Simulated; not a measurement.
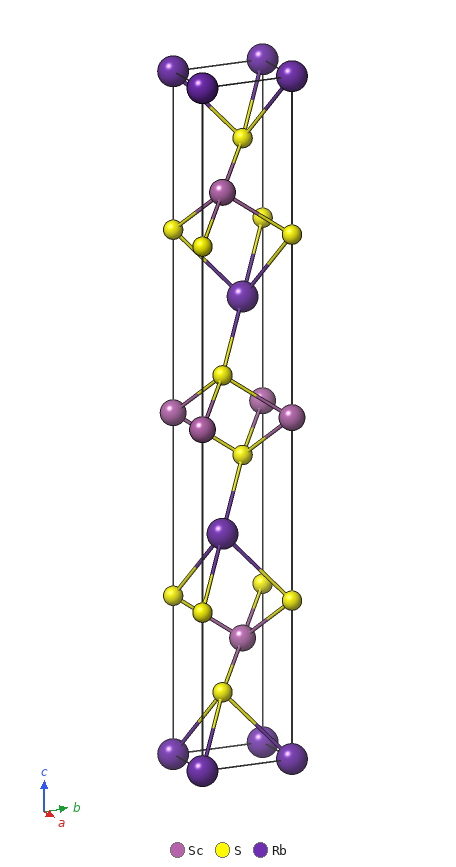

The figure gives a ball-and-stick picture of the atoms, viewed slightly off an axis. The outline marks the conventional unit cell. Cell: a = 3.98 Å, b = 3.98 Å, c = 22.20 Å, α = 90.00°, β = 90.00°, γ = 120.00°.

Provenance: a generated cell, made by putting these elements into a known structure type (the compound may or may not exist in this form); not relaxed. The program was used for an electronic-structure calculation on it.

In words:

Answer. The structure is one of RbScS2. It is rhombohedral (trigonal R), space group R-3m (No. 166). This arrangement goes by the name α-NaFeO₂ type. Atoms per cell: 12 (3 Rb, 3 Sc, 6 S). Each Sc atom is coordinated by six S in an octahedral arrangement at about 2.7 Å. Each S atom is coordinated by three Sc and three Rb in a distorted octahedral arrangement (about 2.7 Å to Sc, 3.2 Å to Rb). Rb is coordinated by six S in a distorted octahedral arrangement at about 3.2 Å. With all bonds counted the structure is a three-dimensional framework. Leaving out the bonds to Rb, what remains is ScS2 layers parallel to (001).

Calculation details: DFT, PAW plane waves, r2SCAN; an energy cutoff of 500 eV, k-points about 0.24 Å⁻¹ apart, Fermi-Dirac smearing of 0.039 eV, no spin polarisation.

What is the band gap, if any?

Answer. A semiconductor at this level, with a gap of 2.14 eV on the k-mesh.

What does a Bader analysis give?

Answer. Rb +0.79 e; Sc +1.92 e; S -1.36 e.

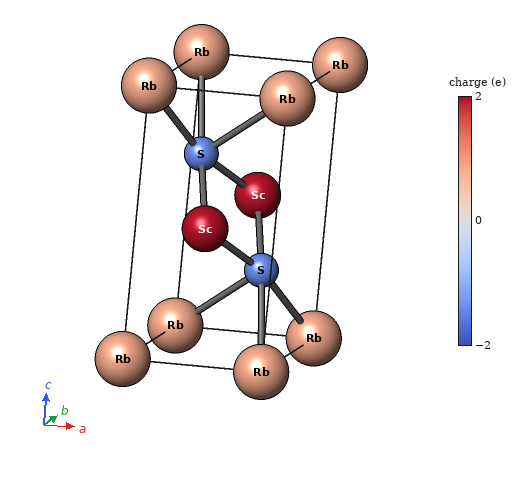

The atoms coloured by those charges. The run's cell of 4 atoms is drawn, so axes and origin can differ from the first picture.

Is this the optimised geometry for these settings?

Answer. No. The largest force is 0.99 eV/Å, on S. The pressure is -3.3 GPa, so the cell would contract.

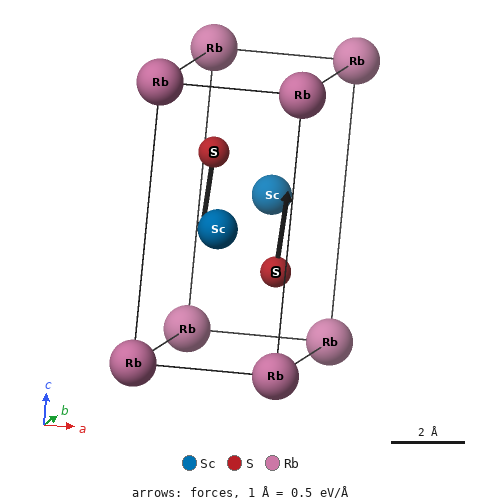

The forces as arrows. The run's cell of 4 atoms is drawn, so axes and origin can differ from the first picture.

Timing: the run behind this (4 atoms in its input) took 36 s on one thread (processor not recorded). The program was a development build.
